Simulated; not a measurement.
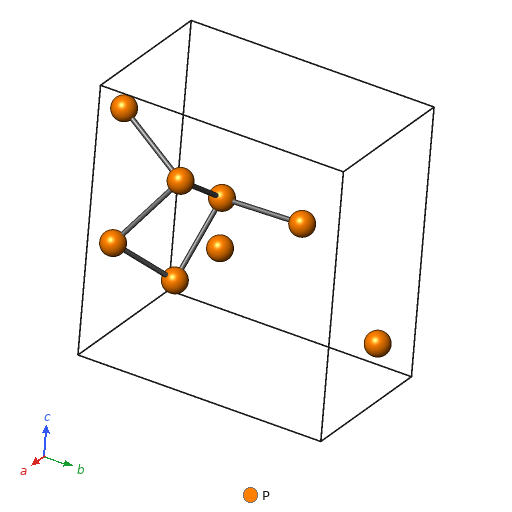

System: P, space group I-42d (No. 122). The picture shows the cell.

Input file:
```
crystal:
  lattice:
    - [-3.9417724557, 3.9417724557, 3.2132233277]
    - [3.9417724557, -3.9417724557, 3.2132233277]
    - [3.9417724557, 3.9417724557, -3.2132233277]
  atoms:
    - { symbol: P, position: [0.7766742221, 0.0258765043, 0.8695368814] }
    - { symbol: P, position: [0.1563396229, 0.9071373407, 0.1304631186] }
    - { symbol: P, position: [0.6571373407, 0.4063396229, 0.6304631186] }
    - { symbol: P, position: [0.7758765043, 0.0266742221, 0.3695368814] }
    - { symbol: P, position: [0.5936603771, 0.2241234957, 0.2507977178] }
    - { symbol: P, position: [0.9733257779, 0.3428626593, 0.7492022822] }
    - { symbol: P, position: [0.9741234957, 0.8436603771, 0.7507977178] }
    - { symbol: P, position: [0.0928626593, 0.2233257779, 0.2492022822] }
basis:
  ecutwfc: 420
kpoints:
  mp_grid: { grid: [6, 6, 6] }
hamiltonian:
  xc: pbe
scf:
  occupations: { method: fixed }
output:
  forces: true
  stress: true
  eigenvalues: true
  polarization: {}
elastic:
  mode: relaxed_ion
  stencil: two_point
```

Launched with:
```bash
dft run input.yaml --threads 4 --pin off --max-ram 8192MiB --backend cpu --events-out ev --progress --plain --runs-dir out
```

Calculation: proper piezoelectric stress tensor of an insulator from Berry phases at small strains, Voigt columns xx yy zz yz xz xy, Cartesian axes of the cell vectors; plane waves with PAW datasets, Γ-centred k mesh. Level: PBE, no spin polarisation.

- wave cutoff: 420 eV
- k mesh: 6×6×6
- occupations: fixed
- pressure: 0 GPa
- ions: relaxed
- strain amplitude: 0.002

What does the calculation give for the piezoelectric tensor e in Voigt notation?

The largest component is e36 = −0.058 C/m². Three components exceed 1 % of the largest: e14 = 0.007, e25 = 0.007, e36 = −0.058 C/m².

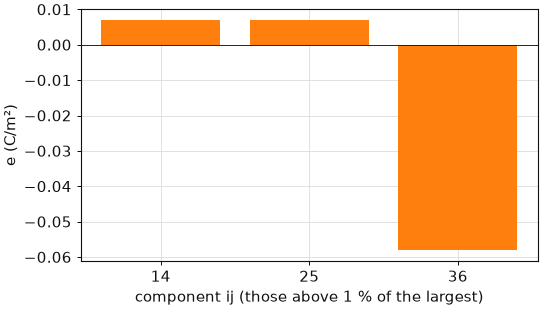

The PBE elastic-constant run behind this (8 atoms in its input) took 3 min on 4 threads of Intel Xeon 6975P-C (Granite Rapids), with a peak memory of 0.85 GiB. The host was shared, and the program was a development build.
